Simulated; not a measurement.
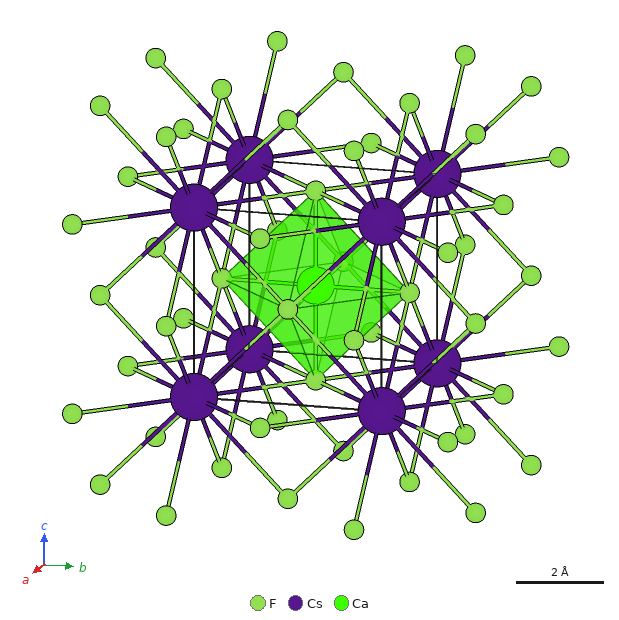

Shown here is a polyhedral view of the crystal, taken slightly off an axis. The conventional unit cell is drawn as a box. Some neighbours outside the box are added. Cell: a = 4.51 Å, b = 4.51 Å, c = 4.51 Å, α = 90.00°, β = 90.00°, γ = 90.00°.

Origin: a generated cell, made by putting these elements into a known structure type (the compound may or may not exist in this form); unrelaxed. It was run through an electronic-structure code as a DFT input.

**Explain the picture.**

The structure is one of CsCaF$_{3}$. It belongs to space group Pm-3m (No. 221) and has a primitive cubic lattice. It belongs to the family called cubic perovskite. There are 5 atoms in the cell: 1 Cs, 1 Ca, 3 F. The polyhedra are CaF6 octahedra; they share corners. Each F has four Cs and two Ca in a distorted octahedral arrangement (about 3.2 Å to Cs, 2.3 Å to Ca). Around each Cs lie twelve F in a cuboctahedral arrangement at about 3.2 Å. Ca is linked to six F in an octahedral arrangement at about 2.3 Å.

Theory: DFT, PAW plane waves, r2SCAN. Numerical settings: a 500 eV plane-wave basis, the zone sampled with 6×6×6 points, Fermi-Dirac smearing of 0.011 eV, no spin polarisation.

**What is the band gap, if any?**

An insulator at this level, with a gap of 8.06 eV on the k-mesh.

**What are the atomic charges by Bader's partition?**

Cs +0.90 e; Ca +1.67 e; F -0.86 e.

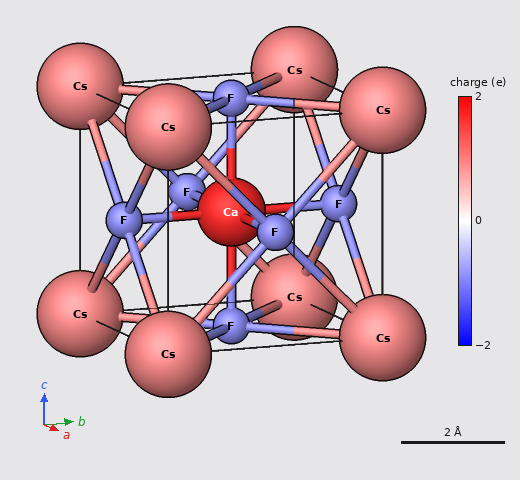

The atoms coloured by those charges. The run's cell of 5 atoms is drawn.

**Has the structure come to rest?**

Yes. All forces vanish to within 0.01 eV/Å. The pressure is 0.1 GPa, close to zero.

Timing: the run behind this (5 atoms in its input) took 46 s on one thread of Arm Neoverse V1, with a peak memory of 0.6 GiB. The command was `dft run input.yaml --threads 1 --pin off --max-ram 2560MiB --backend cpu --events-out ev --progress --plain --runs-dir out`. The host was shared with other jobs. The program was a development build.
